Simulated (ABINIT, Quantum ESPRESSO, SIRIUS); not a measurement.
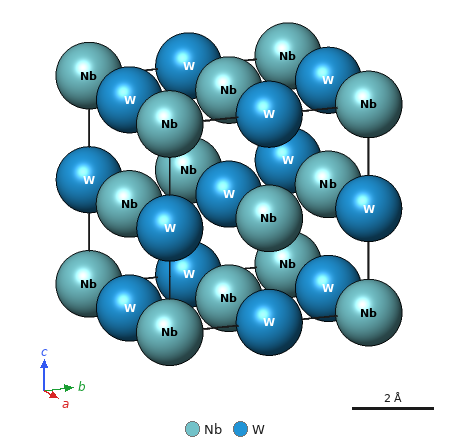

NbW, rock salt (NaCl type), space group Fm-3m (No. 225), a = 5.347 Å, b = 5.347 Å, c = 5.347 Å, α = 90.00°, β = 90.00°, γ = 90.00° (19.10 Å³/atom). Shown here is a spheres-only view of the crystal, taken slightly off an axis. The frame is the conventional unit cell; atoms at its boundary are shown with their periodic copies. The cell is a cell made by a generator, which needn't be a real form of the compound.

The cell was scaled uniformly, at fixed shape and fractional positions, in three programs or potential sets. Alike in all runs: functional PBE; k mesh 9 × 9 × 9 on the run's cell of 2 atoms; occupations fermi-dirac, width 0.05 eV; no spin polarisation; no spin-orbit coupling.

Energies from Quantum ESPRESSO (SSSP 1.3 efficiency):

```tsv
volume (Å³/atom)	E − E(lowest point) (meV/atom)
17.958	51.47
18.340	24.32
18.722	7.48
19.104	0.00
19.487	0.92
19.869	9.45
20.251	24.85
```

> What equilibrium volume and bulk modulus do these points give?

V0 = 19.25 Å³/atom (a0 = 5.360 Å), B0 = 171 GPa and B0′ = 4.1. V0 lies 0.8 % above the volume of the cell as given.

The same fit in all programs:

```tsv
program	V0 (Å³/atom)	a0 (Å)	B0 (GPa)	B0′
Quantum ESPRESSO (SSSP 1.3 efficiency)	19.25	5.360	171	4.1
ABINIT (JTH PAW PBE v2.0)	19.23	5.359	171	4.3
SIRIUS (PseudoDojo 0.4.1 standard)	?	?	?	?
```

> What does SIRIUS (PseudoDojo 0.4.1 standard) give?

V0 = 19.24 Å³/atom, a0 = 5.359 Å, B0 = 170 GPa and B0′ = 4.1. The other rows span 19.23 to 19.25 Å³/atom and 171 to 171 GPa.

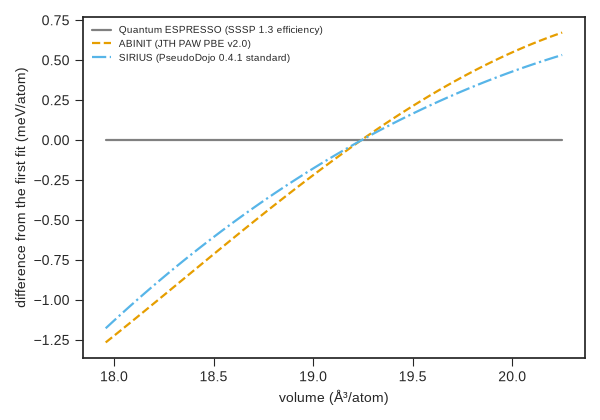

Each fitted curve, counted from its own minimum, less that of Quantum ESPRESSO (SSSP 1.3 efficiency). With one functional throughout, the spread comes from potentials, basis sets and numerical settings; B0′ is uncertain by a few tenths over so narrow a range.

Caveat: spin-orbit coupling is left out, which matters for W, if less for volumes and forces than for levels.

Wall times with 2 atoms in the input: PBE equation of state in Quantum ESPRESSO, 5 min on one thread of Arm Neoverse V1. The times give a sense of scale. The hosts were shared with other jobs, which can slow a run. Quantum ESPRESSO was version 7.5.
